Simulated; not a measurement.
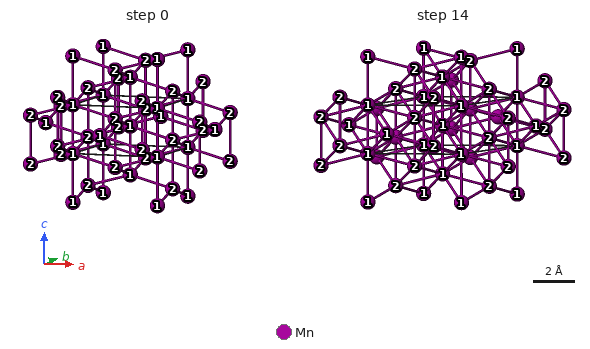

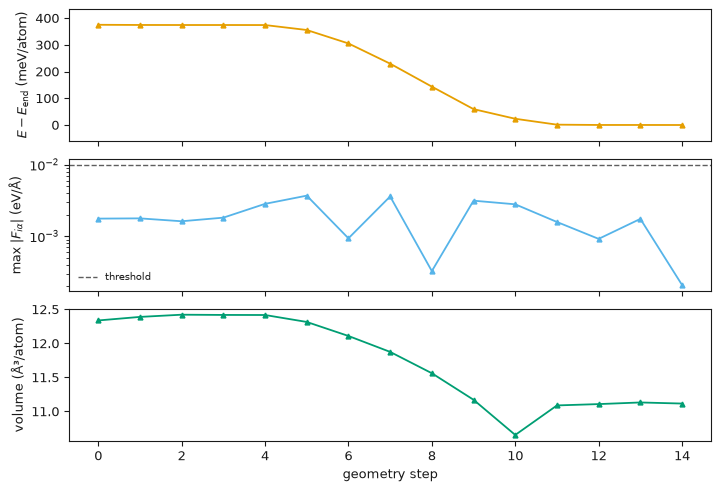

First and last geometry of a relaxation of crystalline Mn (a generated structure, set up in I4_1/amd), with the history of the run. Style: ball-and-stick. Shown: the conventional cell (2 times the calculation's cell), slightly off an axis. Lengths and directions refer to the drawn axes.

Phase: beta-Sn type.

The calculation used DFT, r2SCAN, plane waves (500 eV) with PAW, scalar-relativistic. (plane-wave cutoff 500 eV; k-point mesh 14 × 14 × 10; occupations fermi dirac; smearing width 0.05 eV; collinear spin; cell and atoms relaxed; force threshold 0.01 eV/Å; at most 60 steps)

Question: What do the curves and the structures tell?

Answer: The run was cut off at its time limit before the program reported convergence, but its last step already meets the force threshold: the largest component is 0.00021 eV/Å against 0.01 eV/Å. The pressure is within 0.01 GPa of its target. Over 14 geometry steps the energy falls by 375 meV per atom. Largest force component: 0.0018 eV/Å at the start, 0.00021 eV/Å at the end. Pressure: 1.13 GPa at the start and 0.00 GPa at the end. No atom moves by more than 0.005 Å relative to the cell. The drawn cell changes as follows: a = b 4.488 → 4.678 Å (+4.2 %), c 2.450 → 2.435 Å (−0.6 %), γ 90.0° → 56.5°; the volume changes by −9.9 %. Some distances before and after: Mn1–Mn1 3.402 → 2.528 Å, Mn1–Mn2 2.326 → 2.417 Å, Mn1–Mn1 (another image) 2.450 → 2.435 Å. New near contacts form: Mn1–Mn1 (3.40 → 2.53 Å), Mn2–Mn2 (3.40 → 2.53 Å). Bond angles that change, for instance: Mn2–Mn1–Mn2 94.0° → 125.5°, Mn2–Mn1–Mn2 94.0° → 63.1°. The space group (tolerance 0.01 Å) goes from I4_1/amd (No. 141) to Fddd (No. 70).

Cost: the r2SCAN relaxation behind this (2 atoms in its input) was stopped at its time limit after 30 min of wall time on one thread of Intel Xeon Platinum 8259CL (Skylake/Cascade Lake). The command was `dft run input.yaml --threads 1 --pin off --max-ram 3584MiB --backend cpu --events-out ev --progress --plain --runs-dir out`. The host was shared with other jobs. The program was a development build.
